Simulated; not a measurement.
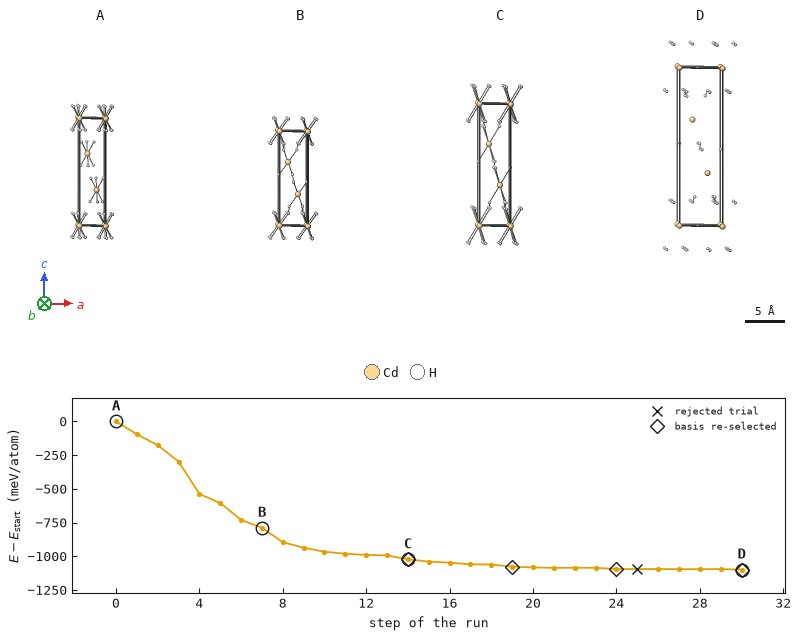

Frames of a relaxation of a crystal of CdH6 (a generated structure, set up in R-3) (coarse preliminary run), marked on the history of the run. The picture is a ball-and-stick view of the conventional cell (3 times the calculation's cell), seen from a free direction. Lengths and directions refer to the drawn axes.

Theory: DFT PBE, scalar-relativistic, plane waves, PAW.

Input file:
```yaml
crystal:
  lattice:
    - [1.92026405, 1.10866497, 4.64361804]
    - [-1.92026405, 1.10866497, 4.64361804]
    - [0.0, -2.21732993, 4.64361804]
  atoms:
    - { symbol: Cd, position: [0.0, 0.0, 0.0] }
    - { symbol: H, position: [0.90524824, 0.12580627, 0.64036921] }
    - { symbol: H, position: [0.64036921, 0.90524824, 0.12580627] }
    - { symbol: H, position: [0.12580627, 0.64036921, 0.90524824] }
    - { symbol: H, position: [0.09475176, 0.87419373, 0.35963079] }
    - { symbol: H, position: [0.35963079, 0.09475176, 0.87419373] }
    - { symbol: H, position: [0.87419373, 0.35963079, 0.09475176] }
basis:
  ecutwfc: 420
kpoints:
  mp_grid: { grid: [6, 6, 6] }
hamiltonian:
  xc: pbe
scf:
  occupations: { method: gaussian, width: 0.1 }
  lower_state_search: "off"
output:
  forces: true
  stress: true
  eigenvalues: true
relax:
  adjacent_minimum: "off"
  f_tol: 0.04
  max_steps: 70
  cell: { stress_tol: 0.4 }
```

Run as
```bash
dft run input.yaml --threads 1 --pin off --max-ram 2560MiB --backend cpu --events-out ev --progress --plain --runs-dir out
```

Question: Describe the path.

Answer: After 25 accepted moves (30 points after the start) the energy has fallen by 1099 meV per atom. Largest force component: 0.69 eV/Å at the start, 0.018 eV/Å at the end. Pressure: 0.78 GPa at the start and 0.04 GPa at the end. The line search rejected the trial step at point 25 of the run, counted from 0. The SCF was repeated 4 times at an unchanged geometry on a basis and grid sized afresh for the cell, which shifted the energy by 30.1 meV per atom at most. The largest moves relative to the cell, 1.16 Å, are those of H2, H3, H4, H5, H6 and H7. H5 goes along [−1 −3 −1]. Cd stays in place. Cell: a = b 3.841 → 6.287 Å (+63.7 %), c 13.931 → 20.475 Å (+47.0 %). Volume +293.8 %. Among the contacts that change: Cd1–H2 1.789 → 3.493 Å, H2–H5 1.886 → 0.752 Å. New near contacts form: H2–H5 (1.89 → 0.75 Å), H3–H6 (1.89 → 0.75 Å), H4–H7 (1.89 → 0.75 Å). Near contacts open: Cd1–H2 (1.79 → 3.49 Å), Cd1–H3 (1.79 → 3.49 Å), Cd1–H4 (1.79 → 3.49 Å), Cd1–H5 (1.79 → 3.49 Å). The space group stays R-3 (No. 148). The run took 2 min on 1 thread of Arm Neoverse V2, on a shared host, peak memory 0.56 GiB. Energy changes below include the shifts from bases selected anew. From step 0 to 7: H atoms move most (0.54 Å), volume +2.2 %, energy −789 meV per atom. From step 7 to 14: H atoms move most (0.26 Å), volume +56.4 %, energy −234 meV per atom. From step 14 to 30: H atoms move most (0.27 Å), volume +146.2 %, energy −75.8 meV per atom.
